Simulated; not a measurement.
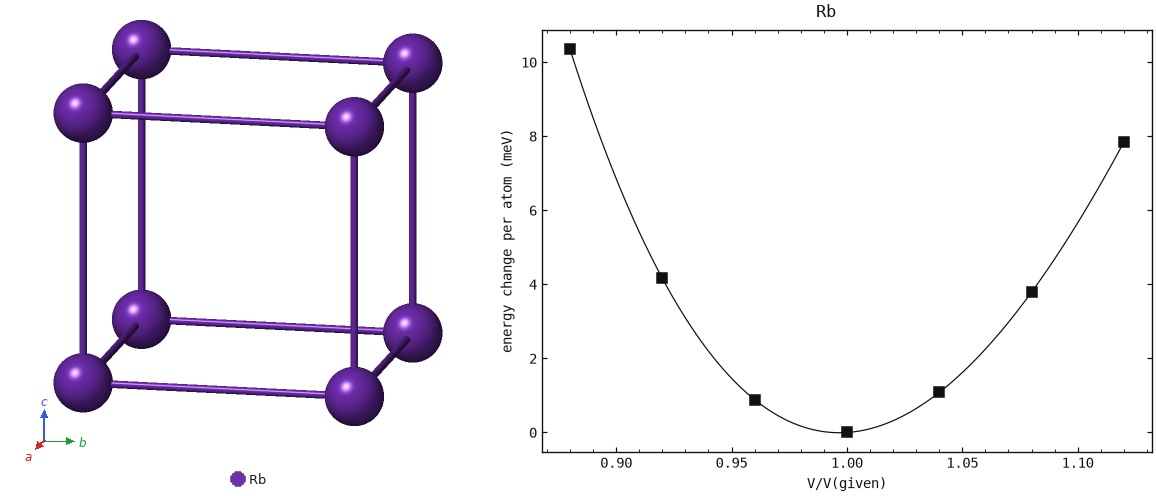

Plotted: energy change per atom against V/V(given) for Rb, space group Pm-3m (No. 221). The conventional cell is drawn beside the plot.

Structure:
```xyz
1
Lattice="4.7806 0.0000 0.0000 0.0000 4.7806 0.0000 0.0000 0.0000 4.7806" Properties=species:S:1:pos:R:3 pbc="T T T"
Rb    0.0000    0.0000    0.0000
```

Method: plane-wave DFT, scalar-relativistic PAW made under PBE with cores redone for the functional, no dispersion; the given relaxed cell is scaled uniformly, energy at zero smearing counts from the unscaled cell, pressure at the given Fermi-Dirac smearing is positive in compression. Level: RPBE, no spin polarisation.

wave cutoff 420 eV; smearing width 0.1 eV; k mesh 8×8×8.

V(given) is 109.26 Å³/atom.

From this curve and the settings, what does the calculation give for the pressure at the same points?

The pressure falls from 0.30 GPa at V/V(given) 0.88 to −0.16 GPa at 1.12, and changes sign near 1.00.

```csv
V/V(given),pressure (GPa)
0.88,0.30
0.92,0.18
0.96,0.08
1.00,0.00
1.04,-0.06
1.08,-0.11
1.12,-0.16
```

Timing: 7 timed runs behind this (RPBE equation of state) took 0.96 to 1.9 s of wall time each (median 1.2 s), on 2 threads (processor not recorded). The program was a development build.
